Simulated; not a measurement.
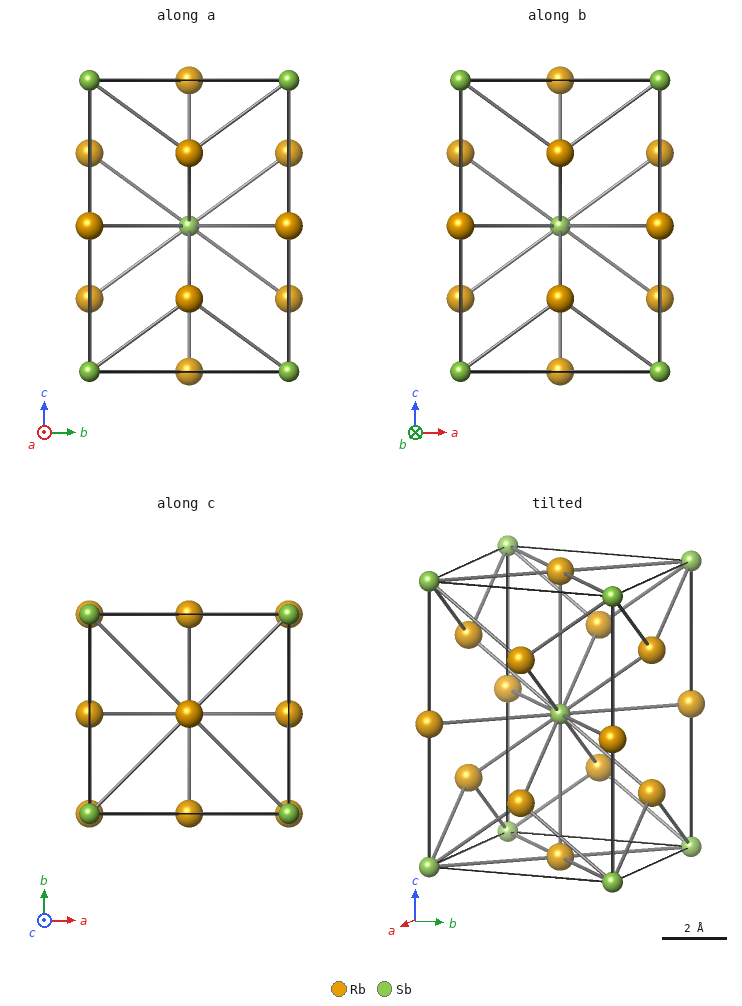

Ball-and-stick drawing of the structure, looking along the a axis, along the b axis, along the c axis and slightly off an axis. Thin lines show the conventional unit cell, with boundary atoms drawn in all their periodic places.

Lattice parameters: a = 6.2482 Å, b = 6.2482 Å, c = 9.1262 Å, α = 90.000°, β = 90.000°, γ = 90.000°.

Q: Express the structure as a CIF with its space group and independent sites.

A:
```cif
data_structure
_symmetry_space_group_name_H-M 'I 4/m m m'
_symmetry_Int_Tables_number 139
_cell_length_a 6.2482
_cell_length_b 6.2482
_cell_length_c 9.1262
_cell_angle_alpha 90.000
_cell_angle_beta 90.000
_cell_angle_gamma 90.000
_cell_volume 356.29
loop_
_atom_site_label
_atom_site_type_symbol
_atom_site_symmetry_multiplicity
_atom_site_Wyckoff_symbol
_atom_site_fract_x
_atom_site_fract_y
_atom_site_fract_z
_atom_site_occupancy
Rb1 Rb 4 d 0.0000 0.5000 0.2500 1
Rb2 Rb 2 b 0.5000 0.5000 0.0000 1
Sb1 Sb 2 a 0.0000 0.0000 0.0000 1
```

The structure was taken from a structure type filled with these elements by a generator (whether the compound takes this form wasn't checked). The cell was then strained or its atoms displaced on purpose. It was the input of a calculation with the program.

Run time: the PBE single point behind this (4 atoms in its input) took 2.4 s (wall time) on 4 threads (processor not recorded). The program was a development build.
